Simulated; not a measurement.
One cell, run at 4 values of the k-point mesh.
System: CdSe (F-43m, 2 atoms in the cell).
Method: DFT, PBE, all-electron LAPW, scalar-relativistic; cutoff 303.19 eV, Fermi–Dirac smearing of 0.08 eV.
ΔE is the free energy less its value at the densest setting, 14×14×14.
Dashed lines or grey bands mark the tolerance: 1 meV/atom and 0.1 GPa.
Values: 3×3×3, 5×5×5, 8×8×8 and 14×14×14.

Q: How do the results converge (to 1 meV/atom and 0.1 GPa)?

A: The free energy is within 1 meV/atom of the densest setting's value from 8×8×8 on. It is off by 96 meV/atom at 3×3×3 and 6.6 meV/atom at 5×5×5 (always above it). The pressure is within 0.1 GPa of the densest setting's value from 5×5×5 on. It is 0.75 GPa at 3×3×3 and 0.01 GPa at 14×14×14.

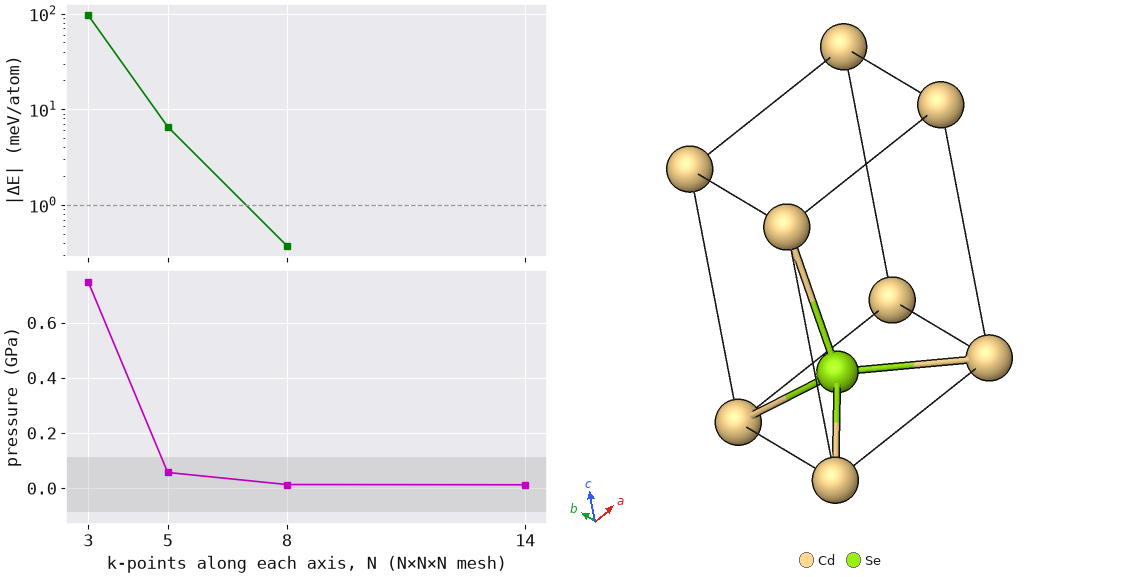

Beside the plot: the structure.

Cost: 4 timed runs behind this (inputs of 2 atoms) took 7 to 93 s of wall time each, on one thread (processor not recorded). The program was a development build.
